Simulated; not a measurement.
# MoSe: what the fields show

```
CELL_PARAMETERS angstrom
3.15672 0.00000 0.00000
-1.57836 2.73380 0.00000
0.00000 0.00000 3.63639
ATOMIC_POSITIONS crystal
Mo 0.66667 0.33333 0.50000
Se 0.33333 0.66667 0.00000
```

Space group P-6m2 (the run itself found P3m1); a generated structure, not necessarily the stable one.

Computed with Kohn-Sham DFT of a periodic cell, PBEsol with D4, built-in PAW.

Core electrons are frozen (PAW), and the valence fields are smoothed inside the atomic spheres.

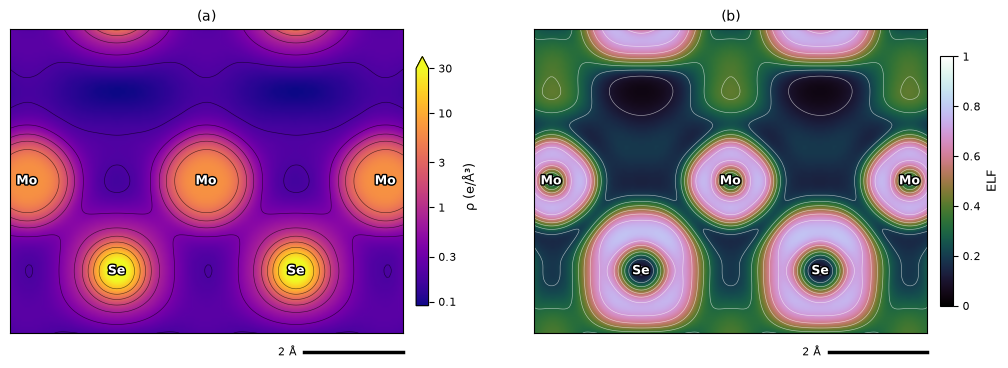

Figure 1. (a) valence electron density; (b) ELF on the (110) plane of the conventional cell.

Question: Interpret the plot.

Answer:
- The section cuts through Mo and Se sites.
- Mo–Se (2.57 Å): ρ is about 0.46 e/Å³ halfway; the ELF is about 0.40 at the midpoint.
- Between the atoms the lowest density in this plane is 0.09 e/Å³.
- The features right at Mo lie inside the PAW spheres, where the map follows smoothed inner orbitals and isn't to be read closely.

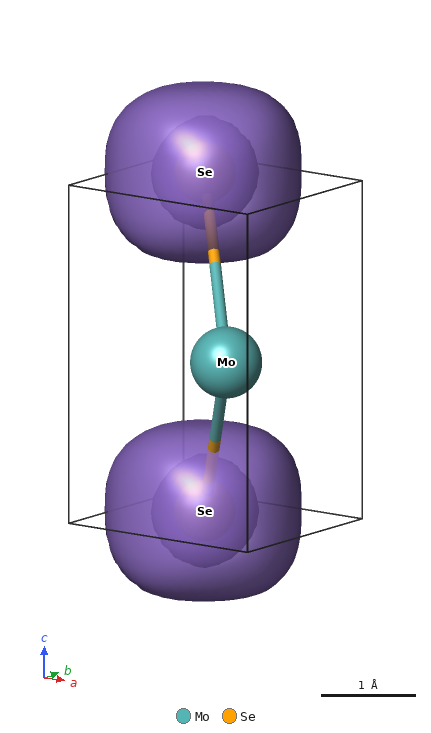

Figure 2. Isosurface of the ELF at 0.65 (purple), seen slightly off an axis. Only the valence region is drawn (cores and ρ < 0.01 e/Å³ removed). Sticks mark near contacts.

Question: Identify the bonds, lone pairs and shells in this picture.

Answer: The surface consists of one region wrapped around Se (its valence shell), counted in one cell of 2 atoms. Regions shared between cells count once.

Question: Does the calculation give a band gap?

Answer: It has no gap at the Fermi level in this calculation; for some compounds with open d or f shells that is a failure of the functional, or of the magnetic order tried, and not a property.

Run time: the PBEsol+D4 cell relaxation behind this (2 atoms in its input) needed 1.9 min on 2 threads of Intel Xeon at 2.5 GHz (Skylake/Cascade Lake), with a peak memory of 0.43 GiB. Command: `dft run input.yaml --threads 2 --pin off --max-ram 5632MiB --backend cpu --events-out ev --progress --plain --runs-dir out`. The host was shared, and the program was a development build.
